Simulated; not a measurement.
System: Cd2TeSe (ordered alloy on wurtzite lattice), space group P3m1, 4 atoms in the cell, relaxed with r2SCAN; a = 4.489 Å, c = 7.341 Å (hexagonal axes). Starting point: PBE, built-in PAW set, no spin polarisation, no spin-orbit coupling, 6×6×2 k mesh, 420 eV cutoff, fixed occupations. Many-body step: G0W0 with empty bands 382, screening cutoff 120 eV and frequency treatment contour deformation.

In PBE the smallest gap over these k points is 0.21 eV, with direct gaps of 0.21 eV at Γ, 1.64 eV at A and 3.28 eV at M.

Question: What does G0W0 give?

Answer: Over the k points that were corrected, the smallest gap goes from 0.21 eV in PBE (direct at Γ) to 0.71 eV in G0W0 (direct at Γ), a change of +0.50 eV. Counted from the valence top, the lowest empty level moves by +0.50 eV at Γ, +0.54 eV at A and +0.54 eV at M; over the 9 points that were corrected the shifts run from +0.48 to +0.59 eV: a spread of 0.11 eV on a mean of 0.53 eV, so one scissor shift describes them only roughly. The quasiparticle weight (renormalisation factor) lies between 0.68 and 0.72 for the top filled and first empty levels.

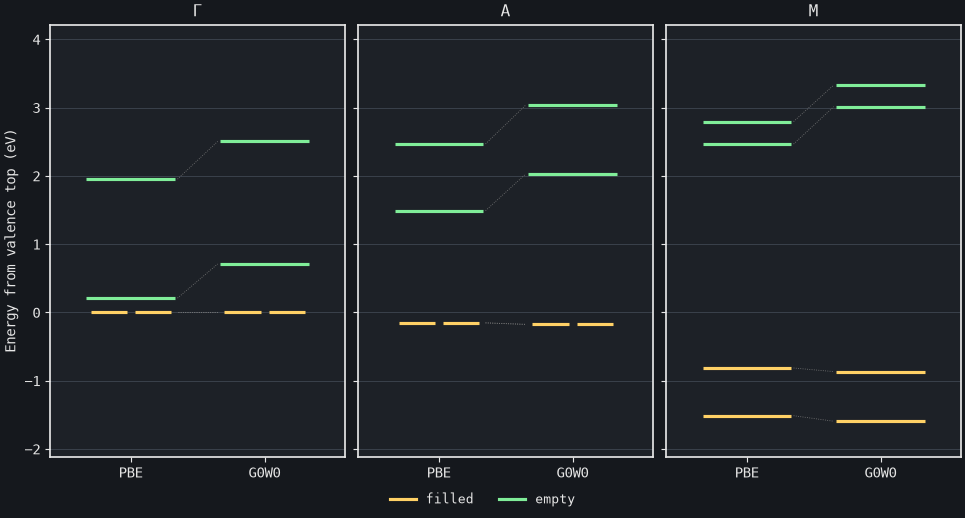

Levels at Γ, A and M in PBE and in G0W0, each set counted from its own valence top.

| k point | PBE direct gap (eV) | G0W0 direct gap (eV) |
| --- | --- | --- |
| Γ | 0.21 | 0.71 |
| A | 1.64 | 2.20 |
| M | 3.28 | 3.88 |

The k mesh is coarse (spacing up to 0.43 Å⁻¹), so the values aren't converged. The filled d shell of Cd makes such GW gaps lie low. The GW screening of so narrow a gap isn't settled on this k mesh. Spin-orbit coupling is left out, which matters for Te and Se. The cell was built by a generator and needn't be a form met in nature. Bands, cutoffs and mesh are finite, so these values aren't at the basis limit.

Cost: the run behind this (4 atoms in its input) took 23 min of wall time on 2 threads of Arm Neoverse V1, with a peak memory of 1.5 GiB. Launch command: `dft run input.yaml --threads 2 --pin off --max-ram 2211MiB --backend cpu --events-out ev --progress --plain --runs-dir out`. The host was shared, so the time is rough. The program was a development build.
